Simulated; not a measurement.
Molecular dynamics, with input and output: GeSe (part 1 of 2)

The run: molecular dynamics of GeSe (Fm-3m, 16 atoms in the cell). Method and program: DFT, PBEsol, plane waves, PAW, no spin polarisation.

The structure was built on a prototype by a generator. The geometry comes from this level: r2SCAN. It belongs to a series of runs on one base structure; here: NVT, Nosé–Hoover thermostat at 1000 K. Figures and captions count atoms from 1; the log counts them from 0 in places.

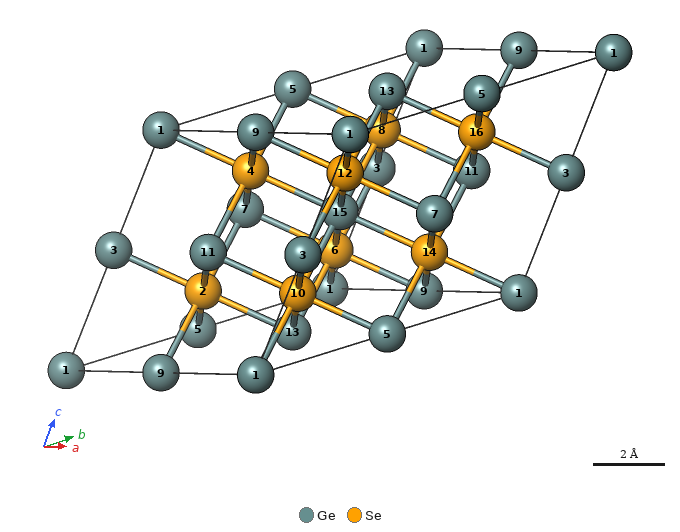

*The starting structure (ball-and-stick view of the cell of the calculation, seen at an oblique angle; atoms are numbered from 1 in the order of the input).*

Near neighbours in the crystal (not all of them lie inside the picture): Ge has 6 Se at 2.81 Å; Se has 6 Ge at 2.81 Å.

### Key numbers

| quantity | value |
| --- | --- |
| outcome | finished |
| mean temperature over the second half | 836 K |
| trajectory | 20 steps, 30 fs |
| ensemble | nvt_nose_hoover |
| temperature in the input | 1000 K |
| time step | 1.5 fs |
| space group of the start (tolerance 0.01 Å) | Fm-3m (225) |
| electrons treated | 240 |
| potential energy (free energy of the electrons) (last step) | −77425.0743 eV |
| Fermi energy (last step) | 9.459 eV |
| largest force (length of the vector) (last step) | 1.139 eV/Å |
| hardware | 4 threads of Arm Neoverse N1, 54 GiB of memory available, shared host |
| wall time | 2.9 min (CPU time 11 min) |
| peak memory | 1.6 GiB |

### Remarks

The k-point mesh may be coarse for a cell of this size, so the results may not be converged. So short a trajectory is not equilibrated.

### Input file
```yaml
crystal:
  lattice:
    - [0.0, 5.621781125, 5.621781125]
    - [5.621781125, 0.0, 5.621781125]
    - [5.621781125, 5.621781125, 0.0]
  atoms:
    - { symbol: Ge, position: [0.0, 0.0, 0.0] }
    - { symbol: Se, position: [0.25, 0.25, 0.25] }
    - { symbol: Ge, position: [0.0, 0.0, 0.5] }
    - { symbol: Se, position: [0.25, 0.25, 0.75] }
    - { symbol: Ge, position: [0.0, 0.5, 0.0] }
    - { symbol: Se, position: [0.25, 0.75, 0.25] }
    - { symbol: Ge, position: [0.0, 0.5, 0.5] }
    - { symbol: Se, position: [0.25, 0.75, 0.75] }
    - { symbol: Ge, position: [0.5, 0.0, 0.0] }
    - { symbol: Se, position: [0.75, 0.25, 0.25] }
    - { symbol: Ge, position: [0.5, 0.0, 0.5] }
    - { symbol: Se, position: [0.75, 0.25, 0.75] }
    - { symbol: Ge, position: [0.5, 0.5, 0.0] }
    - { symbol: Se, position: [0.75, 0.75, 0.25] }
    - { symbol: Ge, position: [0.5, 0.5, 0.5] }
    - { symbol: Se, position: [0.75, 0.75, 0.75] }
kpoints:
  mp_grid: { grid: [2, 2, 2] }
hamiltonian:
  xc: pbesol
scf:
  occupations: { method: fermi_dirac, width: 0.086 }
md:
  ensemble: nvt_nose_hoover
  temperature: 1000
  timestep: 1.5
  n_steps: 20
  initial_velocities: maxwell_boltzmann
  seed: 7921
```

Command:
```bash
dft run input.yaml --threads 4 --pin off --max-ram 3686MiB --backend cpu --events-out ev --progress --plain --runs-dir out
```

### Output
```
Warning: md: disabling space-group detection — thermal motion breaks the input geometry's symmetry, so no spatial operation reduces the k-mesh or symmetrises the density; time reversal is kept, so that k and −k are solved as one point where they differ and the mesh holds both, and exact exchange and, on two spinor components, a DFT+U term hold to it where the run has them: on two components no moment then forms, and a state that bears one, which a typed moment (crystal.atoms[].spin; refused beside efield: under a hybrid functional) reaches, can lie lower, under hf by electronvolts; crystal.symmetry.detect: false (a key that needs symmetry detection or time reversal refuses this as the deck is read) with time_reversal: false beside it drops time reversal too
Engine: dft, aarch64-unknown-linux-gnu
Pseudopotentials: kind: paw
Pseudopotential: Ge, paw, valence charge 14, recommended cutoff 420 eV (normal), Ge.paw
Pseudopotential: Se, paw, valence charge 16, recommended cutoff 420 eV (normal), Se.paw
Functional definition: PBEsol
  exchange = pbesol_x
  correlation = pbesol_c
Crystal: 16 atoms, lattice volume = 355.346 Å³
Basis set: ecut = 420 eV, 6879 PW (Γ), exchange–correlation on 108×108×108 points (8 copies of the dense FFT grid, shifted against one another)
Bands: 144, of which v1, the nominal top of the filled ones, is band 120 counted from 1 (119 counted from 0)
Symmetry: 1 space group operations
k-points: 8
Non-local potential: Ge, projectors of the file, l = 0: 2, l = 1: 2, l = 2: 3, l = 3: 1
Non-local potential: Se, projectors of the file, l = 0: 2, l = 1: 2, l = 2: 3, l = 3: 1
PAW form: soft (Blöchl's): semilocal exchange-correlation on the pseudo side does not see the compensation charge
PAW frozen core: Ge, regenerated for the run's functional, and the local potential with it (the file was generated under x = pbe(κ = 0.804, μ = 0.2195149727645171), c = pbe(β = 0.06672455060314922))
PAW frozen core: Se, regenerated for the run's functional, and the local potential with it (the file was generated under x = pbe(κ = 0.804, μ = 0.2195149727645171), c = pbe(β = 0.06672455060314922))
PAW one-centre angular grid: Ge, 590 points (default); XC on 64 Gauss nodes
PAW one-centre angular grid: Se, 590 points (default); XC on 64 Gauss nodes
Initial density: superposition of atomic densities (neutral atoms: chi_scale 0, normalization atom), corrected by the library's trained network
Initial wavefunctions: pseudopotential atomic-orbital guess
Functional: x = pbesol(κ = 0.804, μ = 0.12345679012345678), c = pbesol(β = 0.046)
SCF iter   1: F=—  HF=-77425.602445 eV  |F-HF|=—  |Δ(HF+E_count)|=         —  Δρ=2.73e-3  dr2=3.52e-2  ethr=1.77e-3  ⟨swp⟩=5.0  Hψ=3682  notcnv=0  defer=3
preconditioner: auto → Resta (q_TF=auto, 2.556 Å⁻¹)  ε∞=4.6  [insulator: Δε(μ)=0.195 eV  Ē_g=9.281 eV  σ=0.086 eV  W_gap=0.51  n_scr=112 (ndim 8)  ℏωp=17.6 eV  f_vac=0.008  D(μ)=4.31/eV (n_scr^D=14)  ε∞_Penn≈4.6]
SCF iter   2: F=—  HF=-77425.589367 eV  |F-HF|=—  |Δ(HF+E_count)|=   1.31e-2  Δρ=1.69e-3  dr2=1.25e-2  ethr=1.47e-5  ⟨swp⟩=3.0  Hψ=2005  notcnv=0  defer=6
preconditioner: auto → Kerker (q_TF=auto, 2.556 Å⁻¹)  [metal: Δε(μ)=0.187 eV  Ē_g=9.285 eV  σ=0.086 eV  W_gap=0.50  n_scr=112 (ndim 8)  ℏωp=17.6 eV  f_vac=0.007  D(μ)=4.41/eV (n_scr^D=14)]
SCF iter   3: F=—  HF=-77425.589025 eV  |F-HF|=—  |Δ(HF+E_count)|=   3.42e-4  Δρ=5.50e-4  dr2=1.43e-3  ethr=5.20e-6  ⟨swp⟩=2.0  Hψ=1748  notcnv=0  defer=6
SCF iter   4: F=—  HF=-77425.589289 eV  |F-HF|=—  |Δ(HF+E_count)|=   2.64e-4  Δρ=1.88e-4  dr2=1.19e-4  ethr=5.96e-7  ⟨swp⟩=2.0  Hψ=1740  notcnv=0  defer=6
SCF iter   5: F=—  HF=-77425.589197 eV  |F-HF|=—  |Δ(HF+E_count)|=   9.20e-5  Δρ=8.31e-5  dr2=2.30e-5  ethr=4.96e-8  ⟨swp⟩=2.0  Hψ=2049  notcnv=0  defer=6
SCF iter   6: F=—  HF=-77425.589244 eV  |F-HF|=—  |Δ(HF+E_count)|=   4.66e-5  Δρ=1.89e-5  dr2=9.86e-7  ethr=9.57e-9  ⟨swp⟩=2.9  Hψ=2034  notcnv=0  defer=6
SCF iter   7: F=—  HF=-77425.589215 eV  |F-HF|=—  |Δ(HF+E_count)|=   2.92e-5  Δρ=7.20e-6  dr2=1.02e-7  ethr=4.11e-10  ⟨swp⟩=2.0  Hψ=2068  notcnv=0  defer=6
SCF iter   8: F=—  HF=-77425.589214 eV  |F-HF|=—  |Δ(HF+E_count)|=   1.65e-7  Δρ=1.78e-6  dr2=6.60e-9  ethr=6.67e-12  ⟨swp⟩=4.0  Hψ=4058  notcnv=0
SCF iter   9: F=-77425.589214 eV  HF=-77425.589214 eV  |F-HF|=1.30e-9  |Δ(HF+E_count)|=   2.72e-9  Δρ=4.01e-7  dr2=4.01e-10  ethr=2.75e-12  ⟨swp⟩=4.0  Hψ=3371  notcnv=0
SCF 1 converged in 9 iterations: F = -77425.589214 eV  dr2 = 4.01e-10
  greatest PAW one-centre occupation: 1.000 electrons in one spin orbital (limit 2), on the Se atom at site 13 (counted from 0), in its partial waves of l = 2
md step     0: t =     0.00 fs  T =  1000.0 K  F+E_penalty+E_count = -77425.58921443 eV  E_kin = 1.938900 eV  conserved = -77423.65031444 eV  (9 SCF iters)
Initial density: handed on by an earlier stage of this run
Initial wavefunctions: those handed on with the density
iter 1 solved again at ethr=4.65e-7 eV; its pass at ethr=3.10e-3 eV (dr2=1.12e-3 eV) is discarded
SCF iter   1: F=—  HF=-77425.587998 eV  |F-HF|=—  |Δ(HF+E_count)|=         —  Δρ=6.26e-4  dr2=1.11e-3  ethr=4.65e-7  ⟨swp⟩=2.1  Hψ=5186  notcnv=0
preconditioner: auto → Kerker (q_TF=auto, 2.556 Å⁻¹)  [metal: Δε(μ)=0.182 eV  Ē_g=9.285 eV  σ=0.086 eV  W_gap=0.48  n_scr=112 (ndim 8)  ℏωp=17.6 eV  f_vac=0.003  D(μ)=4.47/eV (n_scr^D=14)]
SCF iter   2: F=—  HF=-77425.587737 eV  |F-HF|=—  |Δ(HF+E_count)|=   2.60e-4  Δρ=3.35e-4  dr2=3.67e-4  ethr=4.61e-7  ⟨swp⟩=1.0  Hψ=1152  notcnv=0
SCF iter   3: F=—  HF=-77425.587660 eV  |F-HF|=—  |Δ(HF+E_count)|=   7.69e-5  Δρ=5.36e-5  dr2=1.73e-5  ethr=1.53e-7  ⟨swp⟩=2.0  Hψ=2116  notcnv=0
SCF iter   4: F=—  HF=-77425.587647 eV  |F-HF|=—  |Δ(HF+E_count)|=   1.32e-5  Δρ=1.91e-5  dr2=3.01e-6  ethr=7.21e-9  ⟨swp⟩=2.0  Hψ=2116  notcnv=0
SCF iter   5: F=—  HF=-77425.587646 eV  |F-HF|=—  |Δ(HF+E_count)|=   8.56e-7  Δρ=8.99e-6  dr2=1.03e-6  ethr=1.25e-9  ⟨swp⟩=2.0  Hψ=2116  notcnv=0
SCF iter   6: F=—  HF=-77425.587646 eV  |F-HF|=—  |Δ(HF+E_count)|=   1.39e-7  Δρ=5.13e-6  dr2=1.37e-7  ethr=4.29e-10  ⟨swp⟩=2.0  Hψ=2116  notcnv=0
SCF iter   7: F=-77425.587646 eV  HF=-77425.587646 eV  |F-HF|=7.01e-9  |Δ(HF+E_count)|=   2.13e-8  Δρ=1.25e-6  dr2=1.11e-8  ethr=6.67e-12  ⟨swp⟩=3.0  Hψ=4260  notcnv=0
SCF 2 converged in 7 iterations: F = -77425.587646 eV  dr2 = 1.11e-8
  greatest PAW one-centre occupation: 1.000 electrons in one spin orbital (limit 2), on the Se atom at site 11 (counted from 0), in its partial waves of l = 2
md step     1: t =     1.50 fs  T =   999.2 K  F+E_penalty+E_count = -77425.58764613 eV  E_kin = 1.937333 eV  conserved = -77423.65031358 eV  (7 SCF iters)
[... from here on the SCF iterations and repeated set-up lines of each step are left out, up to the last step ...]
SCF 3 converged in 7 iterations: F = -77425.582953 eV  dr2 = 1.18e-8
md step     2: t =     3.00 fs  T =   996.8 K  F+E_penalty+E_count = -77425.58295262 eV  E_kin = 1.932642 eV  conserved = -77423.65031155 eV  (7 SCF iters)
SCF 4 converged in 8 iterations: F = -77425.575165 eV  dr2 = 3.40e-9
md step     3: t =     4.50 fs  T =   992.8 K  F+E_penalty+E_count = -77425.57516494 eV  E_kin = 1.924861 eV  conserved = -77423.65030855 eV  (8 SCF iters)
SCF 5 converged in 8 iterations: F = -77425.564333 eV  dr2 = 3.49e-9
md step     4: t =     6.00 fs  T =   987.2 K  F+E_penalty+E_count = -77425.56433257 eV  E_kin = 1.914043 eV  conserved = -77423.65030463 eV  (8 SCF iters)
SCF 6 converged in 3 iterations: F = -77425.550523 eV  dr2 = 9.79e-9
md step     5: t =     7.50 fs  T =   980.1 K  F+E_penalty+E_count = -77425.55052280 eV  E_kin = 1.900260 eV  conserved = -77423.65029970 eV  (3 SCF iters)
SCF 7 converged in 3 iterations: F = -77425.533820 eV  dr2 = 7.64e-9
md step     6: t =     9.00 fs  T =   971.5 K  F+E_penalty+E_count = -77425.53381992 eV  E_kin = 1.883601 eV  conserved = -77423.65029370 eV  (3 SCF iters)
SCF 8 converged in 3 iterations: F = -77425.514324 eV  dr2 = 4.22e-9
md step     7: t =    10.50 fs  T =   961.5 K  F+E_penalty+E_count = -77425.51432423 eV  E_kin = 1.864175 eV  conserved = -77423.65028676 eV  (3 SCF iters)
SCF 9 converged in 2 iterations: F = -77425.492151 eV  dr2 = 7.35e-9
md step     8: t =    12.00 fs  T =   950.1 K  F+E_penalty+E_count = -77425.49215088 eV  E_kin = 1.842103 eV  conserved = -77423.65027917 eV  (2 SCF iters)
SCF 10 converged in 3 iterations: F = -77425.467429 eV  dr2 = 1.58e-9
md step     9: t =    13.50 fs  T =   937.4 K  F+E_penalty+E_count = -77425.46742866 eV  E_kin = 1.817524 eV  conserved = -77423.65027085 eV  (3 SCF iters)
SCF 11 converged in 8 iterations: F = -77425.440299 eV  dr2 = 3.26e-9
md step    10: t =    15.00 fs  T =   923.5 K  F+E_penalty+E_count = -77425.44029867 eV  E_kin = 1.790586 eV  conserved = -77423.65026191 eV  (8 SCF iters)
SCF 12 converged in 3 iterations: F = -77425.410913 eV  dr2 = 5.02e-9
md step    11: t =    16.50 fs  T =   908.5 K  F+E_penalty+E_count = -77425.41091314 eV  E_kin = 1.761452 eV  conserved = -77423.65025249 eV  (3 SCF iters)
SCF 13 converged in 3 iterations: F = -77425.379434 eV  dr2 = 4.32e-9
md step    12: t =    18.00 fs  T =   892.4 K  F+E_penalty+E_count = -77425.37943425 eV  E_kin = 1.730295 eV  conserved = -77423.65024250 eV  (3 SCF iters)
SCF 14 converged in 3 iterations: F = -77425.346033 eV  dr2 = 4.03e-9
md step    13: t =    19.50 fs  T =   875.4 K  F+E_penalty+E_count = -77425.34603309 eV  E_kin = 1.697293 eV  conserved = -77423.65023209 eV  (3 SCF iters)
SCF 15 converged in 2 iterations: F = -77425.310889 eV  dr2 = 1.18e-8
md step    14: t =    21.00 fs  T =   857.5 K  F+E_penalty+E_count = -77425.31088877 eV  E_kin = 1.662636 eV  conserved = -77423.65022140 eV  (2 SCF iters)
SCF 16 converged in 3 iterations: F = -77425.274188 eV  dr2 = 8.93e-9
md step    15: t =    22.50 fs  T =   838.9 K  F+E_penalty+E_count = -77425.27418770 eV  E_kin = 1.626521 eV  conserved = -77423.65021027 eV  (3 SCF iters)
SCF 17 converged in 2 iterations: F = -77425.236123 eV  dr2 = 1.07e-8
md step    16: t =    24.00 fs  T =   819.6 K  F+E_penalty+E_count = -77425.23612287 eV  E_kin = 1.589148 eV  conserved = -77423.65019858 eV  (2 SCF iters)
SCF 18 converged in 3 iterations: F = -77425.196893 eV  dr2 = 3.69e-9
md step    17: t =    25.50 fs  T =   799.8 K  F+E_penalty+E_count = -77425.19689328 eV  E_kin = 1.550724 eV  conserved = -77423.65018663 eV  (3 SCF iters)
SCF 19 converged in 2 iterations: F = -77425.156703 eV  dr2 = 8.52e-9
md step    18: t =    27.00 fs  T =   779.5 K  F+E_penalty+E_count = -77425.15670326 eV  E_kin = 1.511462 eV  conserved = -77423.65017458 eV  (2 SCF iters)
SCF 20 converged in 3 iterations: F = -77425.115762 eV  dr2 = 5.90e-9
md step    19: t =    28.50 fs  T =   759.0 K  F+E_penalty+E_count = -77425.11576171 eV  E_kin = 1.471576 eV  conserved = -77423.65016225 eV  (3 SCF iters)
iter 1 solved again at ethr=3.60e-7 eV; its pass at ethr=3.10e-3 eV (dr2=8.65e-4 eV) is discarded
SCF iter   1: F=—  HF=-77425.074577 eV  |F-HF|=—  |Δ(HF+E_count)|=         —  Δρ=5.38e-4  dr2=8.67e-4  ethr=3.60e-7  ⟨swp⟩=2.1  Hψ=5372  notcnv=0
preconditioner: auto → Kerker (q_TF=auto, 2.556 Å⁻¹)  [metal: Δε(μ)=0.115 eV  Ē_g=9.278 eV  σ=0.086 eV  W_gap=0.32  n_scr=112 (ndim 8)  ℏωp=17.6 eV  f_vac=0.005  D(μ)=2.91/eV (n_scr^D=14)]
SCF iter   2: F=—  HF=-77425.074384 eV  |F-HF|=—  |Δ(HF+E_count)|=   1.93e-4  Δρ=2.91e-4  dr2=2.99e-4  ethr=3.60e-7  ⟨swp⟩=1.0  Hψ=1152  notcnv=0
SCF iter   3: F=—  HF=-77425.074320 eV  |F-HF|=—  |Δ(HF+E_count)|=   6.37e-5  Δρ=4.91e-5  dr2=1.27e-5  ethr=1.25e-7  ⟨swp⟩=2.0  Hψ=2113  notcnv=0
SCF iter   4: F=—  HF=-77425.074283 eV  |F-HF|=—  |Δ(HF+E_count)|=   3.78e-5  Δρ=2.01e-5  dr2=2.54e-6  ethr=5.31e-9  ⟨swp⟩=2.0  Hψ=1793  notcnv=0
SCF iter   5: F=—  HF=-77425.074281 eV  |F-HF|=—  |Δ(HF+E_count)|=   1.47e-6  Δρ=9.25e-6  dr2=8.63e-7  ethr=1.06e-9  ⟨swp⟩=2.0  Hψ=2073  notcnv=0
SCF iter   6: F=—  HF=-77425.074281 eV  |F-HF|=—  |Δ(HF+E_count)|=   3.94e-8  Δρ=4.64e-6  dr2=1.03e-7  ethr=3.59e-10  ⟨swp⟩=2.0  Hψ=1754  notcnv=0
SCF iter   7: F=-77425.074281 eV  HF=-77425.074281 eV  |F-HF|=8.54e-9  |Δ(HF+E_count)|=   1.03e-8  Δρ=1.21e-6  dr2=1.06e-8  ethr=6.67e-12  ⟨swp⟩=3.0  Hψ=4257  notcnv=0
SCF 21 converged in 7 iterations: F = -77425.074281 eV  dr2 = 1.06e-8
md step    20: t =    30.00 fs  T =   738.2 K  F+E_penalty+E_count = -77425.07428112 eV  E_kin = 1.431286 eV  conserved = -77423.65014967 eV  (7 SCF iters)
```

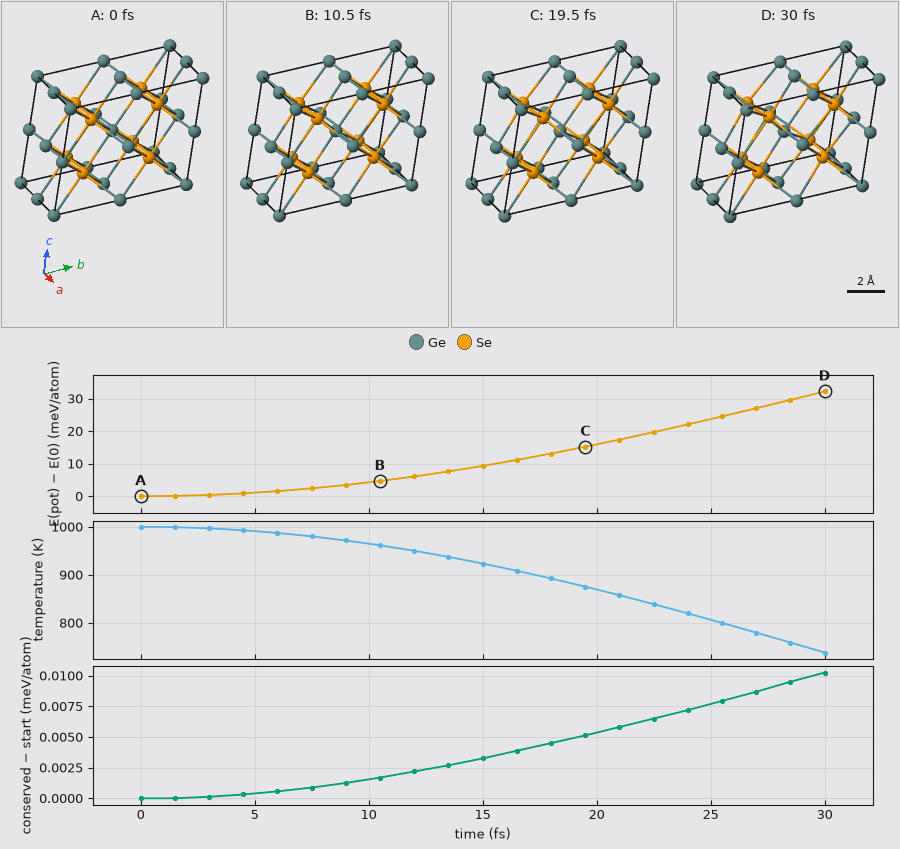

*Frames of the molecular dynamics (ball-and-stick, reduced simulation cell, seen slightly off an axis) above the curves, on which the letters mark them.*

The trajectory kept here has 21 frames over 30 fs. The temperature starts at 1000 K, ranges from 738 to 1000 K and averages 836 K over the second half. The potential energy ends 32.2 meV/atom above its first value. The conserved quantity stays within 0.01 meV/atom. With the common drift removed, the root-mean-square displacement is 0.16 Å.

```
SCF converged after 7 iterations
Free energy (F): -77425.074281 eV
Harris-Foulkes:  -77425.074281 eV  (|F-HF|=8.54e-9)
Internal energy: -77425.003987 eV  (E = F + TS)
E sigma→0 (E₀):  -77425.039134 eV
Entropy (-TS):   -0.070295 eV (-4.393 meV/atom)
Fermi energy:    9.459451 eV
--- Per-component energies (eV) ---
  E_band       = -4087.503932
  E_kinetic    = 1816.570522
  E_local      = -36553.458020  (includes V_loc(G=0)·N_el)
  E_nonlocal   = -1415.780683
  E_hartree    = 17024.971888
  E_xc         = -1423.265340
  E_vxc        = -1296.826072  (∫ρ·V_xc dr)
  E_paw        = -30734.370311  (= ΣΔE_a)
  E_vpaw       = -687.953449  (= ΣTr[D̂ρ^β])
  E_aug_tail   = -0.002284  (compensation charges beyond the density's cutoff)
  E_ewald      = -26155.080851
  E_core_change = 15.411093  (= ΣΔE_core)
  E_smearing   = -0.070295  (= −TS)
  E_closure    = 0.000000  (closes the sum)
  Σ components = -77425.074281   (vs F -77425.074281, Δ=0.00e0)
--- Forces (eV/Å), atoms counted from 1 ---
  atom   1  Ge    -0.33547455     1.08780380     0.03395972
  atom   2  Se     0.24946741    -0.05134042    -0.10776558
  atom   3  Ge    -0.47911933     0.25848062     0.02593478
  atom   4  Se     0.25736879    -0.72201581     0.01297334
  atom   5  Ge    -0.22210634     0.38415671     0.39617645
  atom   6  Se     0.12705295     0.19460966    -0.08716241
  atom   7  Ge    -0.11752061    -0.10733778     0.55502800
  atom   8  Se     0.61269298     0.13331691     0.15790114
  atom   9  Ge     0.22191125     0.08572236    -0.40334721
  atom  10  Se    -0.50761445    -0.20755099    -0.34048279
  atom  11  Ge     0.03609065    -0.35731960    -0.13053975
  atom  12  Se    -0.37573115    -0.47980406    -0.25685431
  atom  13  Ge     0.29239346    -0.29922875     0.06534008
  atom  14  Se     0.09450937     0.25912827     0.10388007
  atom  15  Ge     0.42140995    -0.67835927     0.07496063
  atom  16  Se    -0.27533228     0.49973915    -0.10000620
  max |Σ_I F_I| component: 4.06e-6 eV/Å
--- MD trajectory: 20 steps, t = 0.0 → 30.0 fs ---
  final state: T = 738.2 K   F+E_penalty+E_count = -77425.07428112 eV   E_kin = 1.431286 eV
  conserved energy: peak-to-peak 1.648e-4 eV (1.030e-5 eV/atom) over 30.0 fs
```

### File md.tsv
```
# step	time_fs	lagrangian_ev	e_kin_ev	conserved_ev	temperature_k	n_scf	instantaneous_pressure_gpa	pulay_correction_pressure_gpa	volume_ang3	basis_selection	selection_volumetric_strain	selection_max_deviatoric_strain	pulay_correction_read	pulay_correction_kernel_widenings	a_ang	b_ang	c_ang	alpha_deg	beta_deg	gamma_deg	quantum_kinetic_energy_ev	gyration_radius_ang	target_temperature_k	e_deformation_potential
0	0.000000	-7.7425589214e4	1.9388999840e0	-7.7423650314e4	1000.0000	9	nan	nan	nan	nan	nan	nan	nan	nan	nan	nan	nan	nan	nan	nan	nan	nan	nan	0.0000000000e0
1	1.500000	-7.7425587646e4	1.9373326449e0	-7.7423650314e4	999.1916	7	nan	nan	nan	nan	nan	nan	nan	nan	nan	nan	nan	nan	nan	nan	nan	nan	nan	0.0000000000e0
2	3.000000	-7.7425582953e4	1.9326421225e0	-7.7423650312e4	996.7725	7	nan	nan	nan	nan	nan	nan	nan	nan	nan	nan	nan	nan	nan	nan	nan	nan	nan	0.0000000000e0
3	4.500000	-7.7425575165e4	1.9248613820e0	-7.7423650309e4	992.7595	8	nan	nan	nan	nan	nan	nan	nan	nan	nan	nan	nan	nan	nan	nan	nan	nan	nan	0.0000000000e0
4	6.000000	-7.7425564333e4	1.9140432726e0	-7.7423650305e4	987.1800	8	nan	nan	nan	nan	nan	nan	nan	nan	nan	nan	nan	nan	nan	nan	nan	nan	nan	0.0000000000e0
5	7.500000	-7.7425550523e4	1.9002598826e0	-7.7423650300e4	980.0711	3	nan	nan	nan	nan	nan	nan	nan	nan	nan	nan	nan	nan	nan	nan	nan	nan	nan	0.0000000000e0
6	9.000000	-7.7425533820e4	1.8836014295e0	-7.7423650294e4	971.4794	3	nan	nan	nan	nan	nan	nan	nan	nan	nan	nan	nan	nan	nan	nan	nan	nan	nan	0.0000000000e0
7	10.500000	-7.7425514324e4	1.8641749973e0	-7.7423650287e4	961.4601	3	nan	nan	nan	nan	nan	nan	nan	nan	nan	nan	nan	nan	nan	nan	nan	nan	nan	0.0000000000e0
8	12.000000	-7.7425492151e4	1.8421032587e0	-7.7423650279e4	950.0765	2	nan	nan	nan	nan	nan	nan	nan	nan	nan	nan	nan	nan	nan	nan	nan	nan	nan	0.0000000000e0
9	13.500000	-7.7425467429e4	1.8175235949e0	-7.7423650271e4	937.3994	3	nan	nan	nan	nan	nan	nan	nan	nan	nan	nan	nan	nan	nan	nan	nan	nan	nan	0.0000000000e0
10	15.000000	-7.7425440299e4	1.7905861526e0	-7.7423650262e4	923.5062	8	nan	nan	nan	nan	nan	nan	nan	nan	nan	nan	nan	nan	nan	nan	nan	nan	nan	0.0000000000e0
11	16.500000	-7.7425410913e4	1.7614524858e0	-7.7423650252e4	908.4803	3	nan	nan	nan	nan	nan	nan	nan	nan	nan	nan	nan	nan	nan	nan	nan	nan	nan	0.0000000000e0
```
